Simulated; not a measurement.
# FeCo: 7 runs along one coordinate

System: FeCo (Pm-3m, 2 atoms in the cell).
Method: DFT PBE, scalar-relativistic, plane waves, PAW, spin-polarised.

The 7 runs differ only in the geometry, by an even scaling of the cell at fixed fractional positions. The structure was made by a generator, so it may or may not be a known phase.

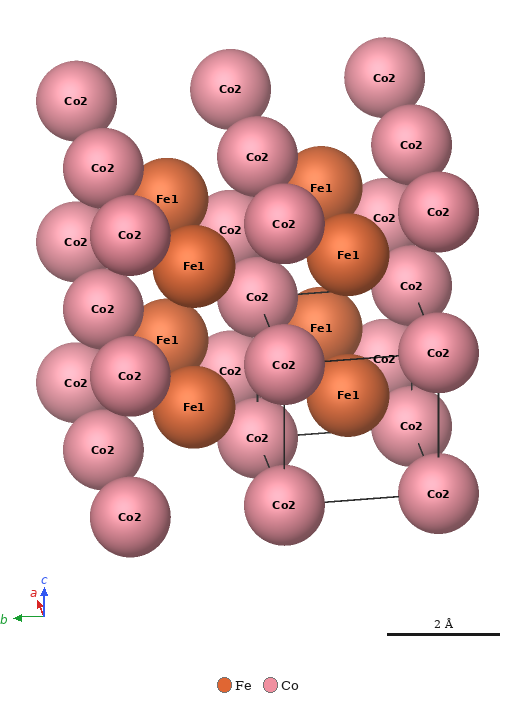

Figure 1. The structure of run 4 (spheres-only view of the cell of the calculation, repeated 2 × 2 × 2, seen at an oblique angle; atoms are numbered from 1 in the order of the input).

**Input of run 4**
```yaml
crystal:
  lattice:
    - [2.8161086089, 0.0, 0.0]
    - [0.0, 2.8161086089, 0.0]
    - [0.0, 0.0, 2.8161086089]
  atoms:
    - { symbol: Fe, position: [0.5, 0.5, 0.5], spin: -3.09 }
    - { symbol: Co, position: [0.0, 0.0, 0.0], spin: -2.01 }
basis:
  ecutwfc: 420
kpoints:
  mp_grid: { grid: [20, 20, 20] }
hamiltonian:
  xc: pbe
scf:
  occupations: { method: gaussian, width: 0.1 }
output:
  forces: true
  stress: true
  eigenvalues: true
  populations: true
magnetization:
  spin_polarized: true
```

Command:
```bash
dft run input.yaml --threads 1 --pin off --max-ram 2560MiB --backend cpu --events-out ev --progress --plain --runs-dir out
```

Run 6 differs from it as follows:
```diff
-    - [2.8161086089, 0.0, 0.0]
-    - [0.0, 2.8161086089, 0.0]
-    - [0.0, 0.0, 2.8161086089]
+    - [2.900641863, 0.0, 0.0]
+    - [0.0, 2.900641863, 0.0]
+    - [0.0, 0.0, 2.900641863]
```

**Results, with one run withheld**

```csv
run,volume per atom (Å³),"free energy per atom, from the lowest run given (meV)",pressure (GPa)
1,10.130,120.19,32.92
2,10.476,60.80,22.52
3,10.821,22.02,13.71
4,11.167,0.74,6.27
5,11.857,0.00,−5.22
6,12.203,?,?
7,12.663,51.06,−14.53
```

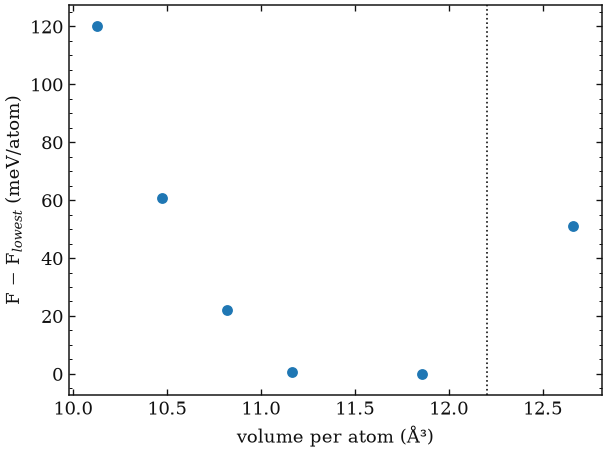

Figure 2. Free energy per atom of the runs given; the dotted line marks run 6.

Estimate the energy of run 6 from the others.

A cubic polynomial in V^(−2/3) (the Birch–Murnaghan form), fitted to the 6 runs given, misses them by at most 0.10 meV per atom. With x = V^(−2/3) − 0.20057 Å⁻², it reads F = 2.1966 + 3603.5 x + 4.0962e+05 x² + 7.1616e+05 x³ (meV per atom). At run 6 it gives 16.15 meV per atom, and the run itself gives 16.11. The slope of the fit gives a pressure −dF/dV of −9.65 GPa there, and the run prints −9.61 GPa. The fit has its minimum at 11.514 Å³ per atom, where V d²F/dV² gives 190 GPa: the bulk modulus at this level, since symmetry fixes the shape and the positions.

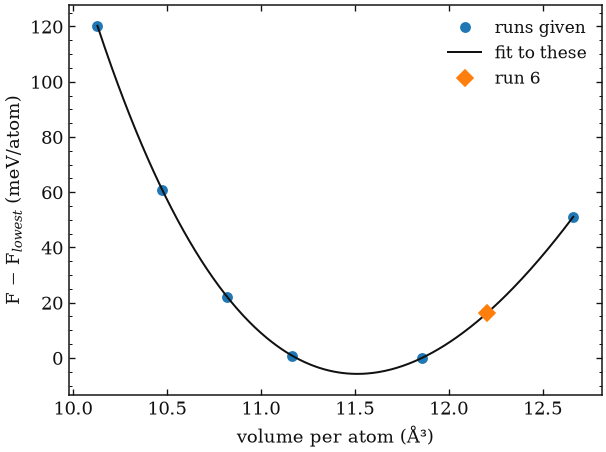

Figure 3. The fit and the withheld run.

**Output, shortened to warnings, some set-up lines, iterations and results (run 6)**
```
Basis set: ecut = 420 eV, 461 PW (Γ), exchange–correlation on 40×40×40 points (8 copies of the dense FFT grid, shifted against one another)
Symmetry: 48 space group operations
k-points: 286 of 8000
Initial density: superposition of atomic densities (chi_scale 0.1, normalization cell)
[...]
SCF iter   1: F=—  HF=-9606.344676 eV  |F-HF|=—  |Δ(HF+E_count)|=         —  Δρ=8.66e-2 (↑8.66e-2 ↓2.77e-2)  dr2=1.79e0  dr2_m=2.63e-1  M=-4.833 μB ∫|m|=4.935 μB  β_m=0.30  …
SCF iter   2: F=—  HF=-9605.849569 eV  |F-HF|=—  |Δ(HF+E_count)|=   4.95e-1  Δρ=4.32e-2 (↑4.32e-2 ↓1.56e-2)  dr2=2.09e-1  dr2_m=1.67e-1  M=-4.823 μB ∫|m|=4.966 μB  β_m=0.40  …
SCF iter   3: F=—  HF=-9606.338216 eV  |F-HF|=—  |Δ(HF+E_count)|=   4.89e-1  Δρ=1.94e-2 (↑1.94e-2 ↓1.66e-2)  dr2=7.00e-2  dr2_m=4.64e-2  M=-4.752 μB ∫|m|=4.957 μB  β_m=0.46  …
SCF iter   4: F=—  HF=-9606.553847 eV  |F-HF|=—  |Δ(HF+E_count)|=   2.16e-1  Δρ=2.42e-2 (↑2.42e-2 ↓1.46e-2)  dr2=2.32e-1  dr2_m=1.77e-2  M=-4.715 μB ∫|m|=4.944 μB  β_m=0.40  …
SCF iter   5: F=—  HF=-9606.675131 eV  |F-HF|=—  |Δ(HF+E_count)|=   1.21e-1  Δρ=6.08e-3 (↑6.08e-3 ↓5.68e-3)  dr2=1.52e-2  dr2_m=2.76e-3  M=-4.678 μB ∫|m|=4.939 μB  β_m=0.70  …
SCF iter   6: F=—  HF=-9606.727094 eV  |F-HF|=—  |Δ(HF+E_count)|=   5.20e-2  Δρ=2.05e-3 (↑1.28e-3 ↓2.05e-3)  dr2=1.05e-3  dr2_m=1.14e-4  M=-4.631 μB ∫|m|=4.924 μB  β_m=0.68  …
SCF iter   7: F=—  HF=-9606.726925 eV  |F-HF|=—  |Δ(HF+E_count)|=   1.69e-4  Δρ=5.20e-4 (↑4.47e-4 ↓5.20e-4)  dr2=4.59e-5  dr2_m=3.43e-5  M=-4.632 μB ∫|m|=4.926 μB  β_m=0.84  …
SCF iter   8: F=—  HF=-9606.727047 eV  |F-HF|=—  |Δ(HF+E_count)|=   1.22e-4  Δρ=1.25e-4 (↑1.25e-4 ↓4.72e-5)  dr2=3.01e-6  dr2_m=8.00e-7  M=-4.629 μB ∫|m|=4.926 μB  β_m=0.79  …
SCF iter   9: F=—  HF=-9606.727049 eV  |F-HF|=—  |Δ(HF+E_count)|=   1.94e-6  Δρ=3.01e-5 (↑3.01e-5 ↓2.75e-5)  dr2=6.24e-7  dr2_m=1.32e-8  M=-4.629 μB ∫|m|=4.925 μB  β_m=0.87  …
SCF iter  10: F=—  HF=-9606.727049 eV  |F-HF|=—  |Δ(HF+E_count)|=   1.00e-7  Δρ=8.16e-6 (↑8.16e-6 ↓2.29e-6)  dr2=1.63e-8  dr2_m=3.01e-9  M=-4.629 μB ∫|m|=4.925 μB  β_m=0.93  …
SCF iter  11: F=-9606.727049 eV  HF=-9606.727049 eV  |F-HF|=6.98e-9  |Δ(HF+E_count)|=   2.12e-9  Δρ=4.20e-6 (↑4.20e-6 ↓3.43e-6)  dr2=8.98e-9  dr2_m=1.62e-10  M=-4.628 μB …
SCF 1 converged in 11 iterations: F = -9606.727049 eV  dr2 = 8.98e-9
SCF converged after 11 iterations
Magnetization: -4.6285 μB (14.1858 up, 18.8142 down)
Absolute magnetization: 4.9259 μB (∫|ρ↑−ρ↓|, with the PAW one-centre terms)
Spin contamination: 0.0931 ħ² per cell (⟨S²⟩ above its minimum at these occupations)
Per-site moments (μB) at R_I (Å): [(-2.891879449876516, 1.0362121855134314), (-1.8589165443178817, 1.0362121855134314)]
Free energy (F): -9606.727049 eV
Harris-Foulkes:  -9606.727049 eV  (|F-HF|=6.98e-9)
Internal energy: -9606.720356 eV  (E = F + TS)
E sigma→0 (E₀):  -9606.723702 eV
Entropy (-TS):   -0.006693 eV (-3.347 meV/atom)
Fermi energy:    17.136611 eV
--- Per-component energies (eV) ---
  E_band       = -519.538543
  E_kinetic    = 797.261803
  E_local      = -5152.648284  (includes V_loc(G=0)·N_el)
  E_nonlocal   = 675.586367
  E_hartree    = 2151.518535
  E_xc         = -274.812592
  E_vxc        = -354.145333  (∫ρ·V_xc dr)
  E_paw        = -2882.569329  (= ΣΔE_a)
  E_vpaw       = -788.622659  (= ΣTr[D̂ρ^β])
  E_aug_tail   = 0.001089  (compensation charges beyond the density's cutoff)
  E_ewald      = -4921.057944
  E_smearing   = -0.006693  (= −TS)
  E_closure    = -0.000000  (closes the sum)
  Σ components = -9606.727049   (vs F -9606.727049, Δ=0.00e0)
--- Forces (eV/Å), atoms counted from 1 ---
  atom   1  Fe     0.00000000     0.00000000     0.00000000
  atom   2  Co    -0.00000000    -0.00000000    -0.00000000
  max |Σ_I F_I| component: 6.30e-29 eV/Å
--- Stress (GPa, compression-positive) ---
       -9.609185       0.000000       0.000000
        0.000000      -9.609185       0.000000
        0.000000       0.000000      -9.609185
  P = ⅓ Tr σ = -9.6092 GPa (-96.092 kbar)
--- Löwdin populations: 2 sites ---
  site symbol       q [e]    m [muB]
     0     Fe     15.7235    -2.9464
     1     Co     16.7783    -1.8482
  spilling = 0.015098 (of n_electrons = 33.000000)
```

Cost: 7 timed runs behind this (PBE single point; inputs of 2 atoms) took 15 to 20 s of wall time each (median 17 s), on one thread of Intel Xeon 6975P-C (Granite Rapids). The hosts were shared, and the program was a development build.
